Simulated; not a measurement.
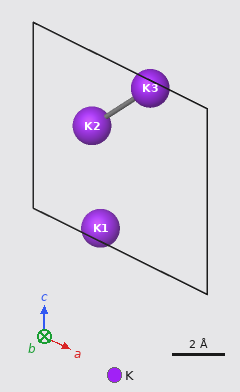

This is the input geometry for a relaxation of a crystal of K (built on the random type) (coarse preliminary run). Style: ball-and-stick. Shown: the cell of the calculation, along the b axis.

Case: random cell without symmetry.

Level of theory: DFT PBE, scalar-relativistic, plane waves, PAW.

Input file:
```yaml
crystal:
  lattice:
    - [7.9688332873, 0.0, 0.0]
    - [-2.0743043704, 5.7271863689, 0.0]
    - [-2.7849617273, -1.6601481759, 6.4213499098]
  atoms:
    - { symbol: K, position: [0.3858281378, 0.7294262795, 0.071415385] }
    - { symbol: K, position: [0.3368831705, 0.640308348, 0.6002679619] }
    - { symbol: K, position: [0.6717889048, 0.5628671212, 0.9570633995] }
basis:
  ecutwfc: 420
kpoints:
  mp_grid: { grid: [4, 4, 4] }
hamiltonian:
  xc: pbe
scf:
  occupations: { method: gaussian, width: 0.1 }
  lower_state_search: "off"
output:
  forces: true
  stress: true
  eigenvalues: true
relax:
  adjacent_minimum: "off"
  f_tol: 0.04
  max_steps: 70
  cell: { stress_tol: 0.4 }
```

What does the optimiser find from here?

Answer. The energy falls by 616 meV per atom in 12 accepted moves (13 points after the start). The largest force component goes from 1.5 to 0.021 eV/Å. Pressure: 0.99 GPa at the start and 0.00 GPa at the end. At 1 point the geometry stayed and the basis and grid were re-selected for the new cell (energy shift of less than 0.05 meV per atom at most each time). The largest move relative to the cell is that of K2, 1.59 Å roughly along [−2 −3 −1]. The volume changes by −24.0 %, with a 7.969 → 8.051 Å (+1.0 %), b 6.091 → 4.419 Å (−27.5 %), c 7.193 → 7.444 Å (+3.5 %), α 94.9° → 94.3°, β 112.8° → 115.2°, γ 109.9° → 107.2°. Some distances before and after: K1–K2 6.938 → 4.555 Å, K1–K1 6.091 → 4.419 Å, K1–K3 3.128 → 4.751 Å, K2–K3 3.113 → 4.550 Å. Near contacts open: K1–K2 (3.23 → 4.63 Å), K1–K3 (3.13 → 4.75 Å). The space group stays P1 (No. 1). The run took of the order of 90 core-seconds on a shared host.

The structure at the end:

```
CELL_PARAMETERS angstrom
8.02559 0.63471 -0.06899
-1.63291 4.10429 -0.11193
-2.99262 -1.60506 6.62480
ATOMIC_POSITIONS crystal
K 0.46296 0.94317 0.21029
K 0.13341 0.35693 0.53911
K 0.79813 0.63250 0.87935
```

The end point in the same view:

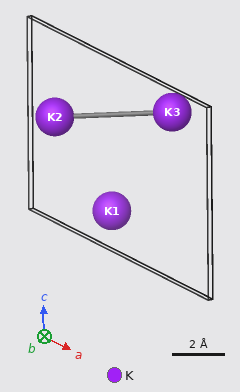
